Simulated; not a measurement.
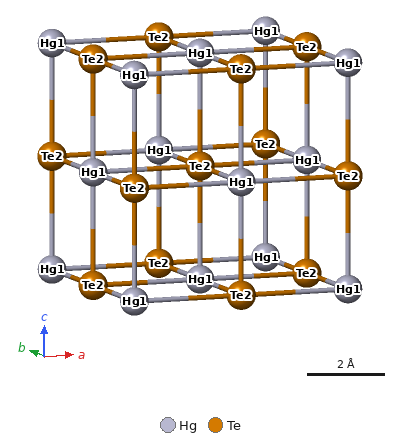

Fig. 1: The input geometry (ball-and-stick view of the cell 4 times as large as that of the calculation, set on its symmetry axes, seen slightly off an axis; atoms are numbered from 1 in the order of the input). Near neighbours in the crystal (not all of them lie inside the picture): Hg has 6 Te at 2.98 Å; Te has 6 Hg at 2.98 Å.

HgTe: geometry relaxation (part 1 of 2)

The run: geometry relaxation of HgTe (Fm-3m, 2 atoms in the cell). Method and program: DFT, PBE, PAW with the program's default frozen-core files, scalar-relativistic, no spin polarisation.

The structure was built on a prototype by a generator; it need not be a known phase. It belongs to a series of runs on one base structure; here: cell relaxed at zero pressure. Figures and captions count atoms from 1; the log counts them from 0 in places.

### What the program printed
```
Engine: dft, x86_64-unknown-linux-gnu
Pseudopotentials: kind: paw
Pseudopotential: Hg, paw, valence charge 20, recommended cutoff 420 eV (normal), Hg.paw
Pseudopotential: Te, paw, valence charge 16, recommended cutoff 420 eV (normal), Te.paw
Functional definition: PBE
  parameter kappa = 0.804
  parameter beta = 0.06672455060314922
  exchange = pbe_x(kappa = kappa, mu = beta*pi^2/3)
  correlation = pbe_c(beta = beta)
Crystal: 2 atoms, lattice volume = 52.839 Å³
Basis set: ecut = 420 eV, 1037 PW (Γ), exchange–correlation on 60×60×60 points (8 copies of the dense FFT grid, shifted against one another)
Bands: 22, of which v1, the nominal top of the filled ones, is band 18 counted from 1 (17 counted from 0)
Symmetry: 48 space group operations
Space group: Fm-3m (ITA 225), of the structure as read, at distance tolerance 3.8e-5 Å
k-points: 72 of 1728
Non-local potential: Hg, projectors of the file, l = 0: 3, l = 1: 2, l = 2: 2, l = 3: 1
Non-local potential: Te, projectors of the file, l = 0: 2, l = 1: 2, l = 2: 2, l = 3: 2
PAW form: soft (Blöchl's): semilocal exchange-correlation on the pseudo side does not see the compensation charge
PAW one-centre angular grid: Hg, 590 points (default); XC on 64 Gauss nodes
PAW one-centre angular grid: Te, 590 points (default); XC on 64 Gauss nodes
Initial density: superposition of atomic densities (neutral atoms: chi_scale 0, normalization atom), corrected by the library's trained network
Initial wavefunctions: pseudopotential atomic-orbital guess
Functional: x = pbe(κ = 0.804, μ = 0.2195149727645171), c = pbe(β = 0.06672455060314922)
SCF iter   1: F=—  HF=-20793.369317 eV  |F-HF|=—  |Δ(HF+E_count)|=         —  Δρ=1.11e-3  dr2=9.15e-4  ethr=1.77e-3  ⟨swp⟩=6.1  Hψ=7443  notcnv=0
preconditioner: auto → LDOS  [metal: Δε(μ)=0.088 eV  Ē_g=10.865 eV  σ=0.050 eV  W_gap=0.40  n_scr=14 (ndim 8)  ℏωp=21.7 eV  f_vac=0.019  D(μ)=1.09/eV (n_scr^D=8)  β→1.0]
SCF iter   2: F=—  HF=-20793.369167 eV  |F-HF|=—  |Δ(HF+E_count)|=   1.50e-4  Δρ=3.89e-4  dr2=7.00e-5  ethr=2.54e-6  ⟨swp⟩=3.6  Hψ=3982  notcnv=0
SCF iter   3: F=—  HF=-20793.369169 eV  |F-HF|=—  |Δ(HF+E_count)|=   2.52e-6  Δρ=2.53e-4  dr2=2.83e-5  ethr=1.95e-7  ⟨swp⟩=2.0  Hψ=2881  notcnv=0
iter 4 did not close the SCF: its close was put off for the readings that it lacked (scf_convergence_deferred on its scf_iter line)
SCF iter   4: F=-20793.369156 eV  HF=-20793.369156 eV  |F-HF|=2.21e-7  |Δ(HF+E_count)|=   1.38e-5  Δρ=2.15e-5  dr2=7.67e-8  ethr=7.86e-8  ⟨swp⟩=2.0  Hψ=2810  notcnv=0
iter 5 did not close the SCF: its close was put off for the readings that it lacked (scf_convergence_deferred on its scf_iter line)
SCF iter   5: F=-20793.369156 eV  HF=-20793.369156 eV  |F-HF|=1.94e-9  |Δ(HF+E_count)|=   2.57e-7  Δρ=5.11e-6  dr2=8.22e-9  ethr=2.13e-10  ⟨swp⟩=2.1  Hψ=2687  notcnv=0
SCF iter   6: F=-20793.369156 eV  HF=-20793.369156 eV  |F-HF|=3.27e-10  |Δ(HF+E_count)|=   2.04e-9  Δρ=1.07e-6  dr2=4.77e-10  ethr=2.28e-11  ⟨swp⟩=5.7  Hψ=9079  notcnv=0
SCF 1 converged in 6 iterations: F = -20793.369156 eV  dr2 = 4.77e-10
  greatest PAW one-centre occupation: 1.000 electrons in one spin orbital (limit 2), on the Hg atom at site 0 (counted from 0), in its partial waves of l = 0
relax step   1: F+E_penalty+E_count = -20793.36915579 eV  Δ(F+E_penalty+E_count) = +0.000e0 eV  max|allowed force component| = 7.836e-29 eV/Å  Δτ_max = 0.0000 Å  P = +5.513 GPa  Ω = 52.839 Å³  (6 SCF iters, dr2 threshold 1.00e-7 eV, accepted)
Crystal: 2 atoms, lattice volume = 60.950 Å³
Basis set: ecut = 420 eV, 1243 PW (Γ), exchange–correlation on 60×60×60 points (8 copies of the dense FFT grid, shifted against one another)
Initial density: handed on by an earlier stage of this run
Initial wavefunctions: those handed on with the density
iter 1 solved again at ethr=5.35e-5 eV; its pass at ethr=3.10e-3 eV (dr2=1.92e-2 eV) is discarded
SCF iter   1: F=—  HF=-20793.432584 eV  |F-HF|=—  |Δ(HF+E_count)|=         —  Δρ=4.44e-3  dr2=1.94e-2  ethr=5.35e-5  ⟨swp⟩=1.0  Hψ=10039  notcnv=0
preconditioner: auto → LDOS  [metal: Δε(μ)=0.068 eV  Ē_g=10.218 eV  σ=0.050 eV  W_gap=0.30  n_scr=14 (ndim 8)  ℏωp=20.2 eV  f_vac=0.045  D(μ)=1.24/eV (n_scr^D=8)  β→1.0]
SCF iter   2: F=—  HF=-20793.428608 eV  |F-HF|=—  |Δ(HF+E_count)|=   3.98e-3  Δρ=2.39e-3  dr2=2.42e-3  ethr=5.35e-5  ⟨swp⟩=2.0  Hψ=2603  notcnv=0
SCF iter   3: F=—  HF=-20793.427930 eV  |F-HF|=—  |Δ(HF+E_count)|=   6.78e-4  Δρ=7.66e-4  dr2=3.05e-4  ethr=6.72e-6  ⟨swp⟩=2.1  Hψ=3371  notcnv=0
SCF iter   4: F=—  HF=-20793.427845 eV  |F-HF|=—  |Δ(HF+E_count)|=   8.53e-5  Δρ=1.56e-4  dr2=1.51e-5  ethr=8.48e-7  ⟨swp⟩=2.5  Hψ=2668  notcnv=0
SCF iter   5: F=—  HF=-20793.427842 eV  |F-HF|=—  |Δ(HF+E_count)|=   3.05e-6  Δρ=2.42e-5  dr2=2.65e-7  ethr=4.19e-8  ⟨swp⟩=2.1  Hψ=2269  notcnv=0
SCF iter   6: F=-20793.427842 eV  HF=-20793.427842 eV  |F-HF|=5.94e-9  |Δ(HF+E_count)|=  5.28e-10  Δρ=3.94e-6  dr2=6.02e-9  ethr=5.56e-10  ⟨swp⟩=8.4  Hψ=10073  notcnv=0
SCF 2 converged in 6 iterations: F = -20793.427842 eV  dr2 = 6.02e-9
relax step   2: F+E_penalty+E_count = -20793.42784179 eV  Δ(F+E_penalty+E_count) = -5.869e-2 eV  max|allowed force component| = 3.313e-29 eV/Å  Δτ_max = 0.0000 Å  P = -2.012 GPa  Ω = 60.950 Å³  energy of the carried Pulay correction = -1.915e-3 eV  (6 SCF iters, dr2 threshold 2.00e-7 eV, accepted)
Crystal: 2 atoms, lattice volume = 58.548 Å³
Basis set: ecut = 420 eV, 1139 PW (Γ), exchange–correlation on 60×60×60 points (8 copies of the dense FFT grid, shifted against one another)
iter 1 solved again at ethr=3.05e-6 eV; its pass at ethr=3.10e-3 eV (dr2=1.10e-3 eV) is discarded
SCF iter   1: F=—  HF=-20793.447516 eV  |F-HF|=—  |Δ(HF+E_count)|=         —  Δρ=1.13e-3  dr2=1.15e-3  ethr=3.05e-6  ⟨swp⟩=1.6  Hψ=9592  notcnv=0
preconditioner: auto → LDOS  [metal: Δε(μ)=0.016 eV  Ē_g=10.315 eV  σ=0.050 eV  W_gap=0.08  n_scr=14 (ndim 8)  ℏωp=20.6 eV  f_vac=0.029  D(μ)=1.10/eV (n_scr^D=8)  β→1.0]
SCF iter   2: F=—  HF=-20793.447282 eV  |F-HF|=—  |Δ(HF+E_count)|=   2.33e-4  Δρ=6.07e-4  dr2=1.50e-4  ethr=3.05e-6  ⟨swp⟩=2.2  Hψ=2685  notcnv=0
SCF iter   3: F=—  HF=-20793.447237 eV  |F-HF|=—  |Δ(HF+E_count)|=   4.55e-5  Δρ=1.81e-4  dr2=1.65e-5  ethr=4.15e-7  ⟨swp⟩=2.0  Hψ=2824  notcnv=0
SCF iter   4: F=—  HF=-20793.447232 eV  |F-HF|=—  |Δ(HF+E_count)|=   4.79e-6  Δρ=3.27e-5  dr2=6.54e-7  ethr=4.58e-8  ⟨swp⟩=2.3  Hψ=2620  notcnv=0
SCF iter   5: F=-20793.447232 eV  HF=-20793.447232 eV  |F-HF|=2.59e-9  |Δ(HF+E_count)|=   1.21e-7  Δρ=4.71e-6  dr2=9.12e-9  ethr=5.56e-10  ⟨swp⟩=9.1  Hψ=10011  notcnv=0
SCF 3 converged in 5 iterations: F = -20793.447232 eV  dr2 = 9.12e-9
relax step   3: F+E_penalty+E_count = -20793.44723180 eV  Δ(F+E_penalty+E_count) = -1.939e-2 eV  max|allowed force component| = 9.795e-30 eV/Å  Δτ_max = 0.0000 Å  P = -0.433 GPa  Ω = 58.548 Å³  energy of the carried Pulay correction = -1.377e-3 eV  (5 SCF iters, dr2 threshold 2.00e-7 eV, accepted)
Crystal: 2 atoms, lattice volume = 58.024 Å³
iter 1 solved again at ethr=1.20e-7 eV; its pass at ethr=3.10e-3 eV (dr2=4.32e-5 eV) is discarded
SCF iter   1: F=—  HF=-20793.448131 eV  |F-HF|=—  |Δ(HF+E_count)|=         —  Δρ=2.68e-4  dr2=6.37e-5  ethr=1.20e-7  ⟨swp⟩=3.0  Hψ=9153  notcnv=0
preconditioner: auto → LDOS  [metal: Δε(μ)=0.072 eV  Ē_g=10.369 eV  σ=0.050 eV  W_gap=0.31  n_scr=14 (ndim 8)  ℏωp=20.7 eV  f_vac=0.029  D(μ)=1.10/eV (n_scr^D=8)  β→1.0]
SCF iter   2: F=—  HF=-20793.448118 eV  |F-HF|=—  |Δ(HF+E_count)|=   1.30e-5  Δρ=1.47e-4  dr2=8.78e-6  ethr=1.20e-7  ⟨swp⟩=2.0  Hψ=2805  notcnv=0
SCF iter   3: F=—  HF=-20793.448115 eV  |F-HF|=—  |Δ(HF+E_count)|=   2.49e-6  Δρ=4.29e-5  dr2=9.25e-7  ethr=2.44e-8  ⟨swp⟩=2.0  Hψ=2844  notcnv=0
SCF iter   4: F=-20793.448115 eV  HF=-20793.448115 eV  |F-HF|=2.48e-8  |Δ(HF+E_count)|=   2.63e-7  Δρ=7.72e-6  dr2=3.55e-8  ethr=5.56e-10  ⟨swp⟩=9.0  Hψ=9931  notcnv=0
SCF 4 converged in 4 iterations: F = -20793.448115 eV  dr2 = 3.55e-8
relax step   4: F+E_penalty+E_count = -20793.44811509 eV  Δ(F+E_penalty+E_count) = -8.833e-4 eV  max|allowed force component| = 8.234e-30 eV/Å  Δτ_max = 0.0000 Å  P = -0.030 GPa  Ω = 58.024 Å³  energy of the carried Pulay correction = -1.256e-3 eV  (4 SCF iters, dr2 threshold 2.00e-7 eV, accepted)
Initial wavefunctions: pseudopotential atomic-orbital guess (no wavefunctions were taken with the density)
iter 1 solved again at ethr=4.14e-8 eV; its pass at ethr=3.10e-3 eV (dr2=1.49e-5 eV) is discarded
SCF iter   1: F=—  HF=-20793.447089 eV  |F-HF|=—  |Δ(HF+E_count)|=         —  Δρ=5.16e-4  dr2=5.58e-6  ethr=4.14e-8  ⟨swp⟩=4.1  Hψ=12000  notcnv=0
preconditioner: auto → LDOS  [metal: Δε(μ)=0.072 eV  Ē_g=10.374 eV  σ=0.050 eV  W_gap=0.31  n_scr=14 (ndim 8)  ℏωp=20.7 eV  f_vac=0.031  D(μ)=1.10/eV (n_scr^D=8)  β→1.0]
SCF iter   2: F=—  HF=-20793.449120 eV  |F-HF|=—  |Δ(HF+E_count)|=   2.03e-3  Δρ=3.91e-5  dr2=4.96e-7  ethr=1.55e-8  ⟨swp⟩=2.0  Hψ=2885  notcnv=0
SCF iter   3: F=—  HF=-20793.449118 eV  |F-HF|=—  |Δ(HF+E_count)|=   1.34e-6  Δρ=1.55e-5  dr2=1.25e-7  ethr=1.38e-9  ⟨swp⟩=2.0  Hψ=2881  notcnv=0
SCF iter   4: F=—  HF=-20793.449118 eV  |F-HF|=—  |Δ(HF+E_count)|=   2.23e-7  Δρ=2.61e-6  dr2=5.56e-9  ethr=3.47e-10  ⟨swp⟩=3.0  Hψ=2923  notcnv=0
SCF iter   5: F=—  HF=-20793.449118 eV  |F-HF|=—  |Δ(HF+E_count)|=   1.36e-8  Δρ=6.91e-7  dr2=2.14e-10  ethr=1.54e-11  ⟨swp⟩=2.0  Hψ=2597  notcnv=0
SCF iter   6: F=-20793.449118 eV  HF=-20793.449118 eV  |F-HF|=7.28e-12  |Δ(HF+E_count)|=  1.35e-10  Δρ=1.32e-7  dr2=9.93e-12  ethr=1.00e-12  ⟨swp⟩=7.4  Hψ=8270  notcnv=0
SCF 5 converged in 6 iterations: F = -20793.449118 eV  dr2 = 9.93e-12
relax step   5: F+E_penalty+E_count = -20793.44911850 eV  Δ(F+E_penalty+E_count) = -1.003e-3 eV  max|allowed force component| = 1.006e-29 eV/Å  Δτ_max = 0.0000 Å  P = -0.045 GPa  Ω = 58.024 Å³  stress off target by 4.49e-2 GPa  SCF on the basis re-selected at this cell (its energy is not comparable with the rows above)  (6 SCF iters)
```

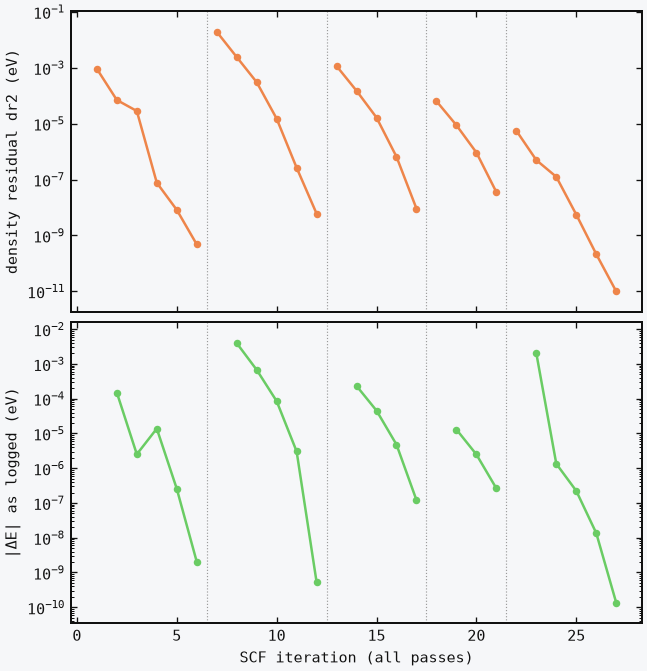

Fig. 2: Convergence of the self-consistent field: density residual dr2 and size of the energy change against the SCF iteration. The dotted lines part the SCF passes of the relaxation: geometry steps, rejected trials and re-solves on a re-selected basis. The 5 passes take 4 to 6 iterations each, 27 in all.

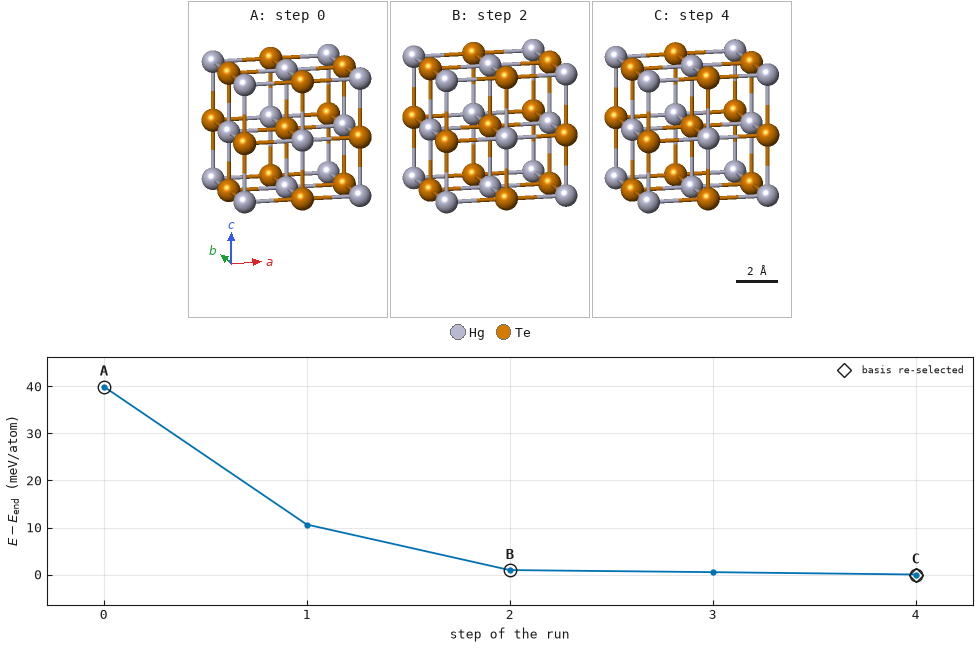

Fig. 3: Frames of the relaxation (ball-and-stick view of the cell 4 times as large as that of the calculation, set on its symmetry axes, seen slightly off an axis) above the curves, on which the letters mark them (the first geometry is step 0 here and step 1 in the log).

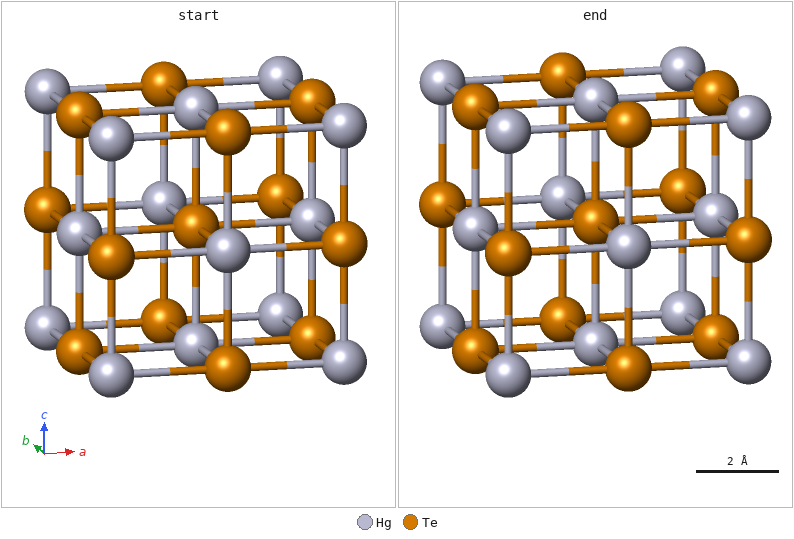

Fig. 4: Before (left) and after (right) the relaxation, at one scale (ball-and-stick view of the cell 4 times as large as that of the calculation, set on its symmetry axes, seen slightly off an axis). The atoms keep their places relative to the cell (all moves are under 0.005 Å). Cell: a = b = c 5.957 → 6.145 Å (+3.2 %). Volume +9.8 %. Among the contacts that change: Hg1–Te2 2.978 → 3.073 Å. The space group stays Fm-3m (No. 225). After 3 geometry steps the energy has fallen by 39.5 meV per atom. All forces vanish by symmetry, so only the cell relaxes. The pressure goes from 5.51 to −0.04 GPa. A last SCF at the same geometry on a re-selected plane-wave basis shifts the energy by −0.5 meV per atom. (Atoms are counted from 1 in the order of the input.)

Run time: a run of the calculation behind this (2 atoms in its input) needed 14 s of wall time on one thread of Intel Xeon Platinum 8488C (Sapphire Rapids), with a peak memory of 0.45 GiB. Command: `dft run input.yaml --threads 1 --pin off --max-ram 3584MiB --backend cpu --events-out ev --progress --plain --runs-dir out`. The host was shared, and the program was a development build.
